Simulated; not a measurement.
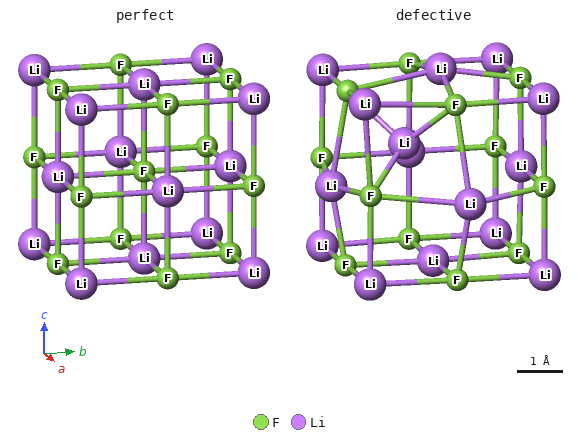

Left: perfect LiF. Right: the same region with one point defect, after relaxing the atoms in a supercell of 64 sites. A ball-and-stick model of the atoms within 3.8 Å of one point, seen slightly off an axis.

The calculation used DFT, PBEsol, PAW, plane waves. (plane-wave cutoff 420 eV; k-point mesh 1 × 1 × 1; mesh shifted by (0.25, 0.25, 0.25); collinear spin) Fermi-Dirac smearing of 0.01 eV. A uniform background neutralises the charged cell. The axes drawn are those of the host's conventional cell.

### What kind of defect was made?

A fluorine atom is replaced by lithium.

The charge state of the cell is +1.

### How does the lattice respond?

In the host the F atom has 6 Li at 2.00 Å; the Li atom ends with 3 F at 1.76 Å. Of the host's atoms, a lithium atom moves furthest from its site, by 0.45 Å. The Li atom itself moves about 1.59 Å from where it was put, the exact value depending on how a shift of the host is counted. The cell's net moment is 1.00 μB.

Limits of the set-up: the periodic images lie only 8.0 Å apart, so the values are limited by the cell's size; the cell is charged, on a uniform background, and energies carry no finite-size correction.

The PBEsol relaxation behind this (64 atoms in its input) took 94 s on 7 threads of Arm Neoverse V2. Command: `dft run in.yaml --threads 7 --pin off --max-ram 13300MiB --runs-dir r --events-out ev --progress --plain`. The machine was shared, so the time is rough. The program was a development build.
